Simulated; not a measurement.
GdO

```
CELL_PARAMETERS angstrom
3.11330 0.00000 0.00000
-1.55665 2.69620 0.00000
0.00000 0.00000 3.03843
ATOMIC_POSITIONS crystal
Gd 0.00000 0.00000 0.00000
O 0.66667 0.33333 0.50000
```

Space group P-6m2; a generated structure, not necessarily the stable one; built by placing these elements on a known structure type; computed pressure about 34 GPa in this cell; spin-polarised.

Level of theory: Kohn-Sham DFT of a periodic cell, HSE06, built-in PAW.

In a PAW calculation such maps are meaningful between the atoms, not at the nuclei.

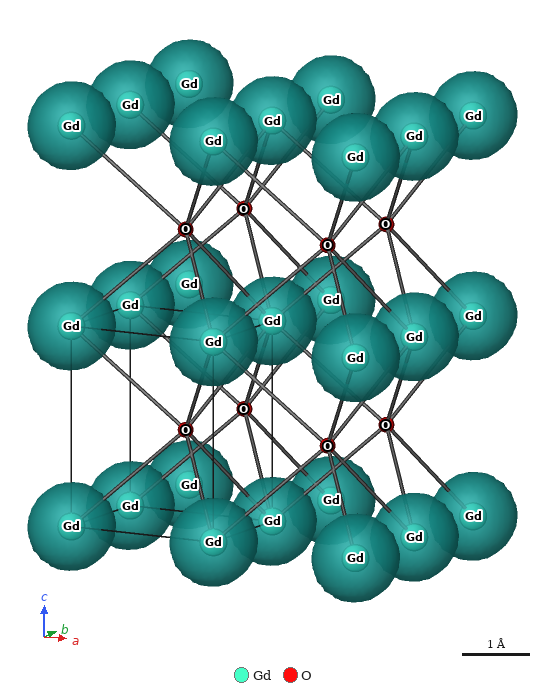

Figure 1. Isosurface of the magnetisation density (up minus down) at +1.5 e/Å³ (teal), seen slightly off an axis. Sticks mark near contacts.

### Where is the spin, and how is it ordered?

The largest spin moments sit on Gd: +7.1 μB in one cell of 2 atoms: parallel main moments, as they must be, since the calculation's own cell holds one magnetic site. The cell of the calculation (2 atoms) carries 7.9 μB of net spin moment.

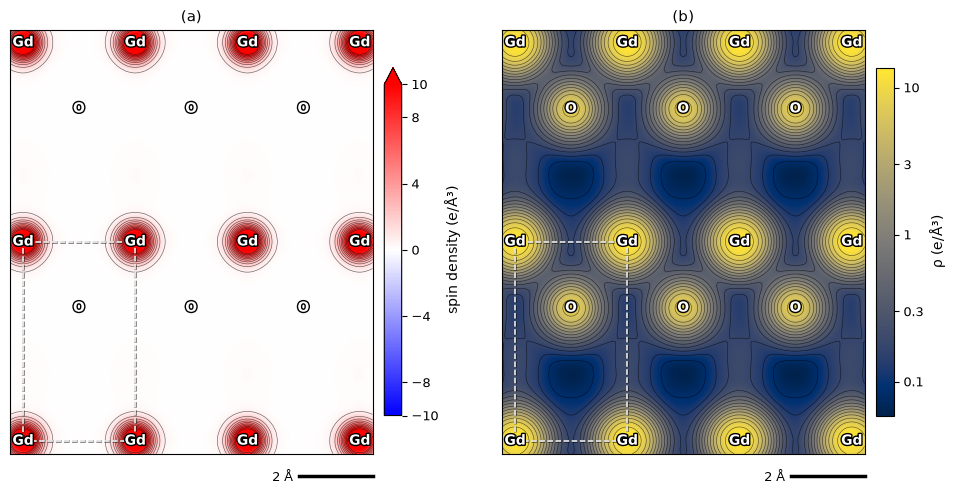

Figure 2. (a) spin density; (b) valence electron density on the (110) plane of the conventional cell.

### What does the map show?

The plane passes through Gd and O nuclei. Gd–O (2.35 Å): the density is about 0.43 e/Å³ at the midpoint. Between the atoms the lowest density in this plane is 0.06 e/Å³.

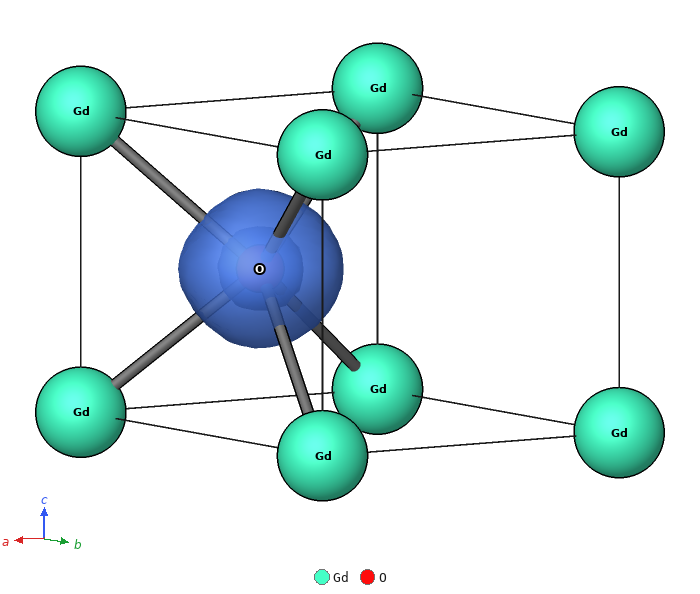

Figure 3. Isosurface of the ELF at 0.75 (blue), seen at an oblique angle. Core shells and regions of very low density are left out. Sticks mark near contacts.

### Describe the localisation domains.

The surface consists of one region wrapped around O (its valence shell), counted in one cell of 2 atoms. Any copies at cell faces, edges or corners count once.


Gd–O (2.35 Å): the ELF peaks at about 0.80 in the valence shell of O, 0.6 Å from its nucleus, and drops to about 0.10 between the two atoms: no localised pair shows between them.

### Does the calculation make it a metal, or give it a gap?

It has no gap at the Fermi level in this calculation; for some compounds with open d or f shells that is a failure of the functional, or of the magnetic order tried, and not a property.

Time and hardware: the run behind this (2 atoms in its input) took 57 s (wall time) on 2 threads of Arm Neoverse V2, with a peak memory of 0.86 GiB. The command was `dft run input.yaml --threads 2 --pin off --max-ram 5632MiB --backend cpu --events-out ev --progress --plain --runs-dir out`. The host was shared with other jobs. The program was a development build.
